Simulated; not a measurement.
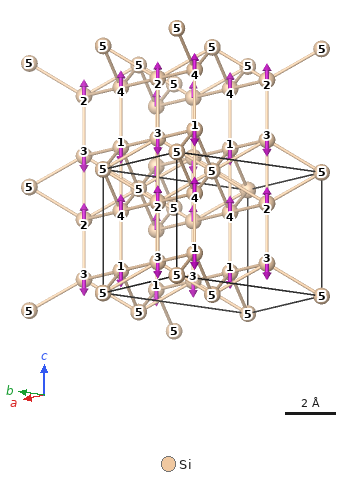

This is a relaxation of solid Si (built on the K_65 type). The starting structure is drawn; purple arrows show the displacements (the part carried along by the change of the cell is left out), magnified 30 times.

The picture is a ball-and-stick view of the conventional cell (2 times the calculation's cell), repeated 2 × 1 × 2 with one cell outlined, seen from a free direction. Lengths and directions refer to the drawn axes.

Case: K type (Cmmm, No. 65).

Level of theory: DFT PBE, scalar-relativistic, plane waves, PAW. Set-up: plane-wave cutoff 420 eV; k-point mesh 10 × 10 × 8; occupations gaussian; smearing width 0.1 eV; no spin polarisation; cell and atoms relaxed; force threshold 0.01 eV/Å; at most 80 steps.

Q: Describe the change and its energy.

A: The largest moves relative to the cell, 0.023 Å, are those of Si1, Si2, Si3 and Si4. Si1 goes along −c. The volume changes by +0.5 %, with a 4.873 → 4.941 Å (+1.4 %), b 7.385 → 7.516 Å (+1.8 %), c 5.078 → 4.943 Å (−2.7 %). Near-neighbour distances that change, for instance: Si1–Si4 2.618 → 2.502 Å, Si1–Si3 2.436 → 2.471 Å, Si1–Si4 (another image) 2.460 → 2.441 Å. Among the angles between lasting bonds that change: Si5–Si4–Si5 118.8° → 121.8°. The space group stays Cmmm (No. 65). After 7 accepted moves (9 points after the start) the energy has fallen by 35.7 meV per cell of the calculation. The largest force component goes from 0.027 to 0.00011 eV/Å. The pressure goes from −0.02 to 0.01 GPa. The line search rejected the trial step at point 2 of the run, counted from 0. The SCF was repeated once at an unchanged geometry on a basis and grid sized afresh for the cell, which shifted the energy by 0.2 meV per cell of the calculation at most.

Timing: the PBE cell relaxation behind this (5 atoms in its input) needed 2.4 min (wall time) on one thread (processor not recorded). The program was a development build.
